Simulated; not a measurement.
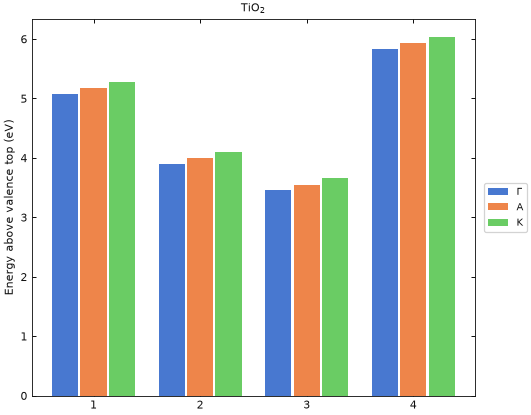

Lowest conduction level at each named k point, counted from the valence-band top at A, by several methods on one cell of TiO2, space group P6_422 (No. 181), 9 atoms in the cell, relaxed with r2SCAN; a = 5.711 Å, c = 6.274 Å (hexagonal axes). All runs are without spin-orbit coupling and carry no moments.

### Which column is which method? They are PBE0, r2SCAN, HSE06 and PBE.

1 is HSE06; 2 is r2SCAN; 3 is PBE; 4 is PBE0.

```csv
method,program,Γ (eV),A (eV),K (eV)
PBE,unnamed code,3.46,3.54,3.66
r2SCAN,unnamed code,3.90,3.99,4.10
HSE06,unnamed code,5.07,5.17,5.27
PBE0,unnamed code,5.83,5.93,6.03
```

### Does PBE0 shift these levels rigidly from PBE?

The shifts are +2.37 eV at Γ, +2.39 eV at A and +2.37 eV at K, and at points that aren't plotted +2.35 eV (M), +2.39 eV (L) and +2.42 eV (H): over the named points that both runs hold, a spread of 0.07 eV on a mean of 2.38 eV, so one shift describes them well.

Settings. PBE: built-in PAW set, 6×6×4 k mesh, 420 eV cutoff, Fermi-Dirac smearing of 0.02 eV. r2SCAN: built-in PAW set, 6×6×4 k mesh, 500 eV cutoff, fixed occupations. HSE06: built-in PAW set, 6×6×2 k mesh, 420 eV cutoff, fixed occupations. PBE0: built-in PAW set, 6×6×2 k mesh, 420 eV cutoff, fixed occupations.

The usual form of TiO2 is rutile or anatase. r2SCAN, HSE06 and PBE0: the PAW data sets were made with another functional. LDA, GGA and most meta-GGA functionals understate gaps. HSE06 and PBE0: the k mesh is coarse, so the values aren't converged, least of all with exact exchange.

Wall time of the runs with 9 atoms in the input: PBE band structure, 16 s on 2 threads; r2SCAN single point, 16 s on 2 threads; PBE0 single point, 64 s on one NVIDIA H100 GPU, with 2 threads; HSE06 single point, 1.7 min on one NVIDIA H100 GPU, with 2 threads. They ran on 2 threads of AMD EPYC 7R13 (Zen 3), plus one NVIDIA H100 GPU for 2 of the runs. This isn't a like-for-like benchmark. The hosts were shared, and the program was a development build.
